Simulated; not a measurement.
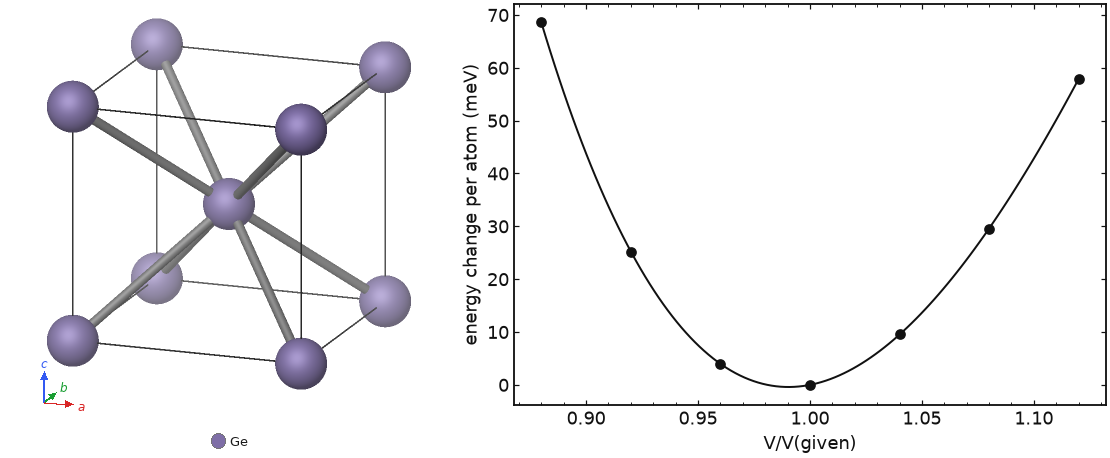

The plot gives the computed energy change per atom against V/V(given) for Ge, space group Im-3m (No. 229). The conventional cell is drawn beside the plot.

Structure:
```xyz
1
Lattice="-1.6483 1.6483 1.6483 1.6483 -1.6483 1.6483 1.6483 1.6483 -1.6483" Properties=species:S:1:pos:R:3 pbc="T T T"
Ge    0.0000    0.0000    0.0000
```

Computed with an electronic-structure code: plane-wave DFT, scalar-relativistic PAW made under PBE with cores redone for the functional, no dispersion; the given relaxed cell is scaled uniformly, energy at zero smearing counts from the unscaled cell, pressure at the given Fermi-Dirac smearing is positive in compression. Level: LDA, no spin polarisation.

wave cutoff 420 eV; smearing width 0.1 eV; k mesh 15×15×15.

V(given) is 17.91 Å³/atom.

From this curve and the settings, what does the calculation give for the pressure at the same points?

The pressure falls from 12.64 GPa at V/V(given) 0.88 to −7.09 GPa at 1.12, and changes sign near 0.99.

```json
{"V/V(given)": "0.88", "pressure (GPa)": "12.64"}
{"V/V(given)": "0.92", "pressure (GPa)": "7.18"}
{"V/V(given)": "0.96", "pressure (GPa)": "2.85"}
{"V/V(given)": "1.00", "pressure (GPa)": "-0.56"}
{"V/V(given)": "1.04", "pressure (GPa)": "-3.24"}
{"V/V(given)": "1.08", "pressure (GPa)": "-5.38"}
{"V/V(given)": "1.12", "pressure (GPa)": "-7.09"}
```

Time and hardware: 7 timed runs behind this needed 0.62 to 0.99 s of wall time each (median 0.82 s), on 2 threads of Arm Neoverse V2. Launch command: `dft run input.yaml --threads 2 --pin off --max-ram 5120MiB --backend cpu --events-out ev --progress --plain --runs-dir out`. The hosts were shared with other jobs. The program was a development build.
